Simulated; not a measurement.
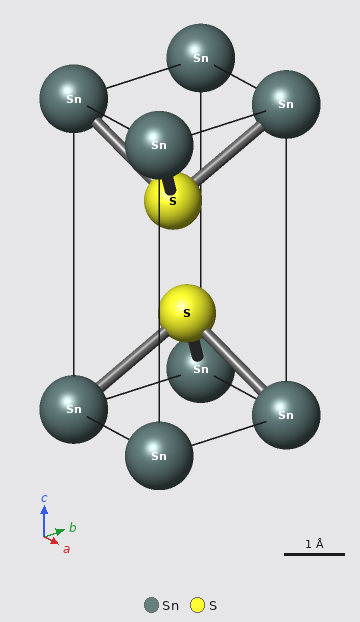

Figure 1. The structure (ball-and-stick view of the cell of the calculation, seen slightly off an axis). An atom can appear more than once, as a periodic image. Near neighbours in the periodic cell (some may lie outside the picture): Sn has 6 S at 2.56 Å; S has 3 Sn at 2.56 Å.

# Run report: SnS2, single-point calculation

SnS2 (P-3m1, 3 atoms in the cell), computed with DFT, PBE, plane waves, norm-conserving potentials, no spin polarisation.

The structure was built on a prototype by a generator; it need not be a known phase. Figures and captions count atoms from 1; the log counts them from 0 in places.

Output
```
Warning: basis.ecutwfc = 420 eV is below the records' recommended 979.609905 eV, and the density's cutoff is lower with it unless basis.ecutrho_ratio is high enough to keep the records' density cutoff: compare with a run at a higher cutoff
Warning: basis.ecutrho_ratio = 4 (ecutrho = 1680 eV) is below the records' recommended 3918.439619 eV
Engine: dft, aarch64-unknown-linux-gnu
Pseudopotentials: kind: nc
Pseudopotential: Sn, nc, valence charge 14, recommended cutoff 979.609905 eV (normal), Sn.nc.paw (PseudoDojo's, or run here from an input of PseudoDojo's; its table is named by hamiltonian.pseudopotentials.accuracy)
Pseudopotential: S, nc, valence charge 6, recommended cutoff 770 eV (normal), S.nc.paw (PseudoDojo's, or run here from an input of PseudoDojo's; its table is named by hamiltonian.pseudopotentials.accuracy)
Functional definition: PBE
  parameter kappa = 0.804
  parameter beta = 0.06672455060314922
  exchange = pbe_x(kappa = kappa, mu = beta*pi^2/3)
  correlation = pbe_c(beta = beta)
Crystal: 3 atoms, lattice volume = 61.605 Å³
Basis set: ecut = 420 eV, 1183 PW (Γ), exchange–correlation on 50×50×80 points (8 copies of the dense FFT grid, shifted against one another)
Bands: 17, of which v1, the nominal top of the filled ones, is band 13 counted from 1 (12 counted from 0)
Symmetry: 12 space group operations
Space group: P-3m1 (ITA 164), of the structure as read, at distance tolerance 3.9e-5 Å
k-points: 35 of 256
Non-local potential: Sn, projectors of the file, l = 0: 2, l = 1: 2, l = 2: 2, l = 3: 2
Non-local potential: S, projectors of the file, l = 0: 2, l = 1: 2, l = 2: 2
Initial density: superposition of atomic densities (chi_scale 0.1, normalization cell, long waves kept (reshape's long-wave potential 0.05 eV rms))
Initial wavefunctions: pseudopotential atomic-orbital guess
Functional: x = pbe(κ = 0.804, μ = 0.2195149727645171), c = pbe(β = 0.06672455060314922)
SCF iter   1: F=—  HF=-2704.710343 eV  |F-HF|=—  |Δ(HF+E_count)|=         —  Δρ=1.95e-1  dr2=7.44e0  ethr=3.10e-3  ⟨swp⟩=6.3  Hψ=3658  notcnv=0
preconditioner: auto → Resta (q_TF=auto, 2.363 Å⁻¹)  ε∞=3.6  [insulator: Δε(μ)=1.116 eV  Ē_g=14.859 eV  σ=0.050 eV  W_gap=1.00  n_scr=22 (ndim 8)  ℏωp=24.1 eV  f_vac=0.000  D(μ)=0.00/eV (n_scr^D=0)  ε∞_Penn≈3.6]
SCF iter   2: F=—  HF=-2701.638427 eV  |F-HF|=—  |Δ(HF+E_count)|=    3.07e0  Δρ=9.22e-2  dr2=1.35e0  ethr=3.10e-3  ⟨swp⟩=2.0  Hψ=1471  notcnv=0
SCF iter   3: F=—  HF=-2701.019842 eV  |F-HF|=—  |Δ(HF+E_count)|=   6.19e-1  Δρ=1.15e-2  dr2=1.83e-2  ethr=3.10e-3  ⟨swp⟩=2.0  Hψ=1190  notcnv=0
SCF iter   4: F=—  HF=-2701.019228 eV  |F-HF|=—  |Δ(HF+E_count)|=   6.15e-4  Δρ=1.59e-3  dr2=1.35e-3  ethr=7.05e-5  ⟨swp⟩=2.7  Hψ=1076  notcnv=0
SCF iter   5: F=—  HF=-2701.019487 eV  |F-HF|=—  |Δ(HF+E_count)|=   2.59e-4  Δρ=4.11e-4  dr2=9.12e-5  ethr=5.20e-6  ⟨swp⟩=2.1  Hψ=777  notcnv=0
SCF iter   6: F=—  HF=-2701.019710 eV  |F-HF|=—  |Δ(HF+E_count)|=   2.23e-4  Δρ=9.35e-5  dr2=3.81e-6  ethr=3.51e-7  ⟨swp⟩=2.1  Hψ=907  notcnv=0
SCF iter   7: F=—  HF=-2701.019718 eV  |F-HF|=—  |Δ(HF+E_count)|=   8.59e-6  Δρ=1.46e-5  dr2=1.08e-7  ethr=1.47e-8  ⟨swp⟩=2.0  Hψ=879  notcnv=0
SCF iter   8: F=-2701.019719 eV  HF=-2701.019719 eV  |F-HF|=4.44e-10  |Δ(HF+E_count)|=   2.36e-7  Δρ=4.05e-6  dr2=6.57e-9  ethr=3.85e-10  ⟨swp⟩=4.3  Hψ=1984  notcnv=0
SCF 1 converged in 8 iterations: F = -2701.019719 eV  dr2 = 6.57e-9
```

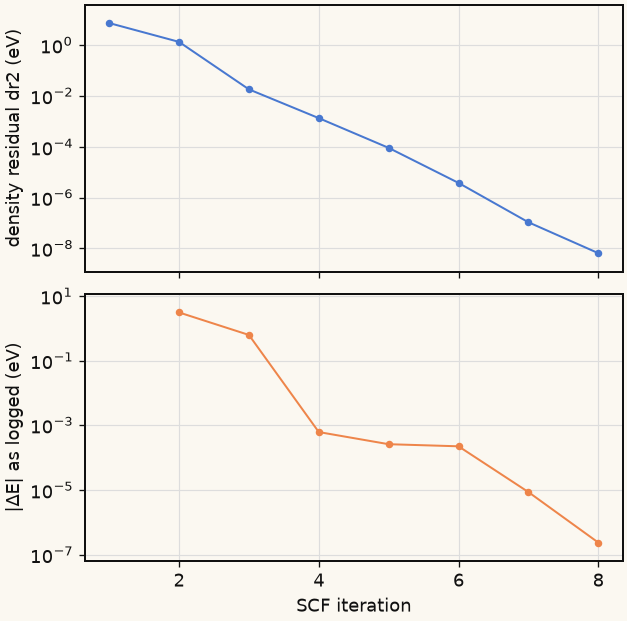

Figure 2. Convergence of the self-consistent field: density residual dr2 and size of the energy change against the SCF iteration. The residual falls at every step.

```
SCF converged after 8 iterations
Free energy (F): -2701.019719 eV
Harris-Foulkes:  -2701.019719 eV  (|F-HF|=4.44e-10)
Internal energy: -2701.019719 eV  (E = F + TS)
E sigma→0 (E₀):  -2701.019719 eV
Fermi energy:    9.064552 eV
--- Per-component energies (eV) ---
  E_band       = -79.912110
  E_kinetic    = 1394.396170
  E_local      = -1372.368057  (includes V_loc(G=0)·N_el)
  E_nonlocal   = -857.823675
  E_hartree    = 626.651159
  E_xc         = -758.851075
  E_vxc        = -497.416988  (∫ρ·V_xc dr)
  E_ewald      = -1733.024240
  E_smearing   = -0.000000  (= −TS)
  E_closure    = -0.000000  (closes the sum)
  Σ components = -2701.019719   (vs F -2701.019719, Δ=0.00e0)
--- Forces (eV/Å), atoms counted from 1 ---
  atom   1  Sn     0.00000000     0.00000000     0.00000000
  atom   2  S      0.00000000    -0.00000000     0.12103327
  atom   3  S     -0.00000000     0.00000000    -0.12103327
  max |Σ_I F_I| component: 0.00e0 eV/Å
--- Stress (GPa, compression-positive) ---
        6.930388      -0.000000       0.000000
        0.000000       6.930388       0.000000
        0.000000       0.000000       6.780832
  P = ⅓ Tr σ = 6.8805 GPa (68.805 kbar)
```

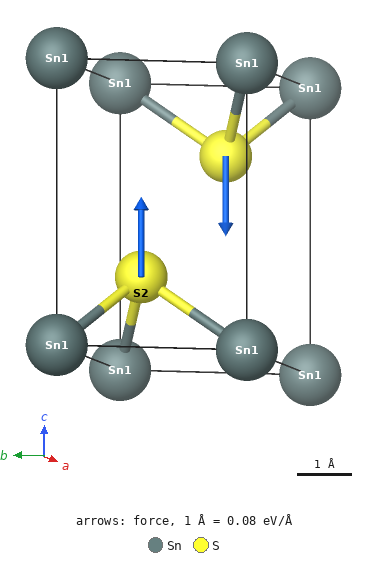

Figure 3. Forces on the atoms as blue arrows (ball-and-stick view of the cell of the calculation, seen at an oblique angle; atoms are numbered from 1 in the order of the input). The largest act on S2, S3 (0.12 eV/Å). The geometry is not a stationary point of this energy.

This output came from the following input.

The input
```yaml
crystal:
  lattice:
    - [3.62359960579, -2.960874162678e-11, -5.053531116047e-33]
    - [-1.81179980287, 3.138129311772, -9.545303826237e-34]
    - [-8.152394536287e-33, -6.484859290228e-33, 5.417548498174]
  atoms:
    - { symbol: Sn, position: [1.523485042037e-34, -3.147377734685e-35, 1.64721842863e-83] }
    - { symbol: S, position: [0.3333333333333, 0.6666666666667, 0.2720014037787] }
    - { symbol: S, position: [0.6666666666667, 0.3333333333333, 0.7279985962213] }
basis:
  ecutwfc: 420
  ecutrho_ratio: 4
kpoints:
  mp_grid: { grid: [8, 8, 4] }
hamiltonian:
  xc: pbe
  pseudopotentials: { kind: nc, accuracy: standard }
scf:
  occupations: { method: gaussian, width: 0.05 }
  algorithm: density_mixing
output:
  forces: true
  stress: true
```

Run as:
```bash
dft run input.yaml --threads 4 --pin off --max-ram 8192MiB --backend cpu --events-out ev --progress --plain --runs-dir out
```

Key numbers

| quantity | value |
| --- | --- |
| outcome | converged |
| space group (tolerance 0.01 Å) | P-3m1 (164) |
| electrons treated | 26 |
| free energy | −2701.0197 eV |
| Fermi energy | 9.065 eV |
| pressure | 6.88 GPa |
| largest force (length of the vector) | 0.121 eV/Å |
| hardware | 4 threads of Arm Neoverse V1, 24 GiB of memory available, shared host |
| wall time | 0.7 s (CPU time 2.3 s) |
| peak memory | 0.29 GiB |

Settings chosen away from the usual ones: hamiltonian.pseudopotentials = {"kind": "nc", "accuracy": "standard"}, scf.algorithm = "density_mixing". The program warns: the cutoff is below the recommended one.
